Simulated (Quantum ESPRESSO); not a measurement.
# BAs (P1) in Quantum ESPRESSO: single point with PBE

Aim: the single point of BAs with PBE.

Everything below comes from runs of Quantum ESPRESSO 7.5. Logs are shortened: lines on timing, memory, paths and dates and some standing lists are left out, and cuts for length are marked.

### 1 The cell of the first run

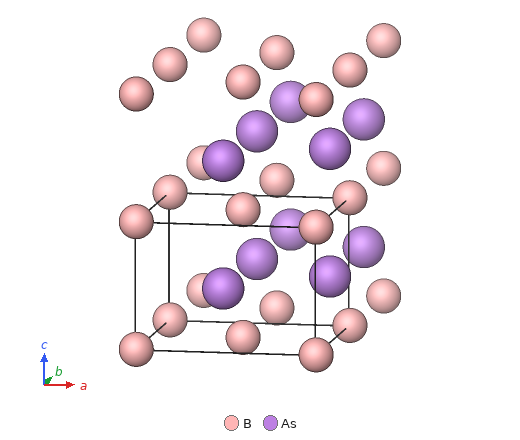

The structure, seen slightly off an axis (boron pink, arsenic purple).

The cell was built by a generator and needn't be a form met in nature.

### 2 Single point, PBE (atoms moved at random, drawn with an rms of 0.05 Å)

pw.in

```
&CONTROL
  calculation = 'scf'
  prefix = 'pwscf'
  outdir = './tmp'
  pseudo_dir = './pseudo'
  tprnfor = .true.
  tstress = .true.
  disk_io = 'nowf'
/
&SYSTEM
  ibrav = 0
  nat = 2
  ntyp = 2
  ecutwfc = 55
  ecutrho = 440
  nbnd = 9
  occupations = 'smearing'
  smearing = 'fd'
  degauss = 0.00367493
/
&ELECTRONS
  conv_thr = 4d-10
  electron_maxstep = 120
  mixing_beta = 0.5
/
ATOMIC_SPECIES
B     10.8100 b_pbe_v1.4.uspp.F.UPF
As    74.9216 As.pbe-n-rrkjus_psl.0.2.UPF
CELL_PARAMETERS angstrom
   3.2358670400    0.0000000000    0.0000000000
   0.0000000000    3.2358670400    0.0000000000
   0.0000000000    0.0000000000    3.2358670400
ATOMIC_POSITIONS crystal
B      0.0047020000    0.0069090000   -0.0044860000
As     0.5024270000    0.4906260000    0.5126200000
K_POINTS automatic
8 8 8 0 0 0
```

Potentials or basis: SSSP 1.3 efficiency PBE.

Run with:

```sh
> OMP_NUM_THREADS=1 pw.x -in pw.in > pw.out
```

pw.out:

```text
This program is part of the open-source Quantum ESPRESSO suite
     for quantum simulation of materials; please cite
[... 6 lines left out ...]
     --------------------
     sticks:   dense  smooth     PW     G-vecs:    dense   smooth      PW
     Sum        1313     665    213                35585    12557    2205

     Using Slab Decomposition

     bravais-lattice index     =            0
     lattice parameter (alat)  =       6.1149  a.u.
     unit-cell volume          =     228.6486 (a.u.)^3
     number of atoms/cell      =            2
     number of atomic types    =            2
     number of electrons       =         8.00
     number of Kohn-Sham states=            9
     kinetic-energy cutoff     =      55.0000  Ry
     charge density cutoff     =     440.0000  Ry
     scf convergence threshold =      4.0E-10
     mixing beta               =       0.5000
     number of iterations used =            8  plain     mixing
     Exchange-correlation= PBE
                           (   1   4   3   4   0   0   0)

     celldm(1)=   6.114902  celldm(2)=   0.000000  celldm(3)=   0.000000
     celldm(4)=   0.000000  celldm(5)=   0.000000  celldm(6)=   0.000000

     crystal axes: (cart. coord. in units of alat)
               a(1) = (   1.000000   0.000000   0.000000 )
               a(2) = (   0.000000   1.000000   0.000000 )
               a(3) = (   0.000000   0.000000   1.000000 )

     reciprocal axes: (cart. coord. in units 2 pi/alat)
               b(1) = (  1.000000  0.000000  0.000000 )
               b(2) = (  0.000000  1.000000  0.000000 )
               b(3) = (  0.000000  0.000000  1.000000 )

     PseudoPot. # 1 for B  read from file:
     b_pbe_v1.4.uspp.F.UPF
     Pseudo is Ultrasoft + core correction, Zval =  3.0
     Generated by new atomic code, or converted to UPF format
     Using radial grid of  781 points,  4 beta functions with:
                l(1) =   0
                l(2) =   0
                l(3) =   1
                l(4) =   1
     Q(r) pseudized with  8 coefficients,  rinner =    1.100   1.100   1.100

     PseudoPot. # 2 for As read from file:
     As.pbe-n-rrkjus_psl.0.2.UPF
     Pseudo is Ultrasoft + core correction, Zval =  5.0
     Generated using "atomic" code by A. Dal Corso  v.5.0.99 svn rev. 10869
     Using radial grid of 1209 points,  4 beta functions with:
                l(1) =   0
                l(2) =   0
                l(3) =   1
                l(4) =   1
     Q(r) pseudized with 0 coefficients

     atomic species   valence    mass     pseudopotential
     B                 3.00    10.81000     B ( 1.00)
     As                5.00    74.92160     As( 1.00)

     No symmetry found

   Cartesian axes

     site n.     atom                  positions (alat units)
         1        B      tau(   1) = (   0.0047020   0.0069090  -0.0044860  )
         2        As     tau(   2) = (   0.5024270   0.4906260   0.5126200  )

     number of k points=   260  Fermi-Dirac smearing, width (Ry)=  0.0037

     Number of k-points >= 100: set verbosity='high' to print them.

     Dense  grid:    35585 G-vectors     FFT dimensions: (  45,  45,  45)

     Smooth grid:    12557 G-vectors     FFT dimensions: (  30,  30,  30)

     Initial potential from superposition of free atoms

     starting charge       7.9995, renormalised to       8.0000
     Starting wfcs are    8 randomized atomic wfcs +    1 random wfcs

     Self-consistent Calculation

     iteration #  1     ecut=    55.00 Ry     beta= 0.50
     Davidson diagonalization with overlap
     ethr =  1.00E-02,  avg # of iterations =  4.5

     Threshold (ethr) on eigenvalues was too large:
     Diagonalizing with lowered threshold

     Davidson diagonalization with overlap
     ethr =  2.46E-04,  avg # of iterations =  2.4

     total energy              =     -24.32305196 Ry
     estimated scf accuracy    <       0.01959474 Ry

     iteration #  2     ecut=    55.00 Ry     beta= 0.50
     Davidson diagonalization with overlap
     ethr =  2.45E-04,  avg # of iterations =  1.7

     total energy              =     -24.32776510 Ry
     estimated scf accuracy    <       0.00431901 Ry

     iteration #  3     ecut=    55.00 Ry     beta= 0.50
     Davidson diagonalization with overlap
     ethr =  5.40E-05,  avg # of iterations =  2.0

     total energy              =     -24.32849770 Ry
     estimated scf accuracy    <       0.00026318 Ry

     iteration #  4     ecut=    55.00 Ry     beta= 0.50
     Davidson diagonalization with overlap
     ethr =  3.29E-06,  avg # of iterations =  4.0

     total energy              =     -24.32852399 Ry
     estimated scf accuracy    <       0.00000226 Ry

     iteration #  5     ecut=    55.00 Ry     beta= 0.50
     Davidson diagonalization with overlap
     ethr =  2.82E-08,  avg # of iterations =  2.5

     total energy              =     -24.32852515 Ry
     estimated scf accuracy    <       0.00000018 Ry

     iteration #  6     ecut=    55.00 Ry     beta= 0.50
     Davidson diagonalization with overlap
     ethr =  2.26E-09,  avg # of iterations =  2.0

     total energy              =     -24.32852518 Ry
     estimated scf accuracy    <          7.1E-09 Ry

     iteration #  7     ecut=    55.00 Ry     beta= 0.50
     Davidson diagonalization with overlap
     ethr =  8.87E-11,  avg # of iterations =  2.1

     total energy              =     -24.32852518 Ry
     estimated scf accuracy    <          6.8E-10 Ry

     iteration #  8     ecut=    55.00 Ry     beta= 0.50
     Davidson diagonalization with overlap
     ethr =  8.51E-12,  avg # of iterations =  1.9

     End of self-consistent calculation

     Number of k-points >= 100: set verbosity='high' to print the bands.

     the Fermi energy is     6.2586 ev

!    total energy              =     -24.32852518 Ry
     estimated scf accuracy    <          7.5E-12 Ry
     smearing contrib. (-TS)   =      -0.00071012 Ry
     internal energy E=F+TS    =     -24.32781506 Ry

     The total energy is F=E-TS. E is the sum of the following terms:
     one-electron contribution =       6.59231708 Ry
     hartree contribution      =       0.45127484 Ry
     xc contribution           =     -11.66695410 Ry
     ewald contribution        =     -19.70445287 Ry

     convergence has been achieved in   8 iterations

     Forces acting on atoms (cartesian axes, Ry/au):

     atom    1 type  1   force =     0.00079954    0.00563000   -0.00590432
     atom    2 type  2   force =    -0.00079954   -0.00563000    0.00590432

     Total force =     0.011593     Total SCF correction =     0.000000

     Computing stress (Cartesian axis) and pressure

          total   stress  (Ry/bohr**3)                   (kbar)     P=     -148.08
  -0.00100546   0.00000000   0.00000000         -147.91        0.00        0.00
   0.00000000  -0.00100707  -0.00000003            0.00     -148.15       -0.00
   0.00000000  -0.00000003  -0.00100727            0.00       -0.00     -148.17

=------------------------------------------------------------------------------=
   JOB DONE.
=------------------------------------------------------------------------------=
```

Wall time 40 s (1 thread of Arm Neoverse V1, shared host); peak memory 0.12 GiB.

Results:

| Quantity | Value |
| --- | --- |
| Free energy | -331.0064 eV |
| Pressure | -14.8 GPa |
| Largest force | 0.211 eV/Å |
| Band gap on the k mesh | none (metal or under the smearing width) |

Forces on the atoms (eV/Å):
```
B    0.021  0.145 -0.152
As  -0.021 -0.145  0.152
```
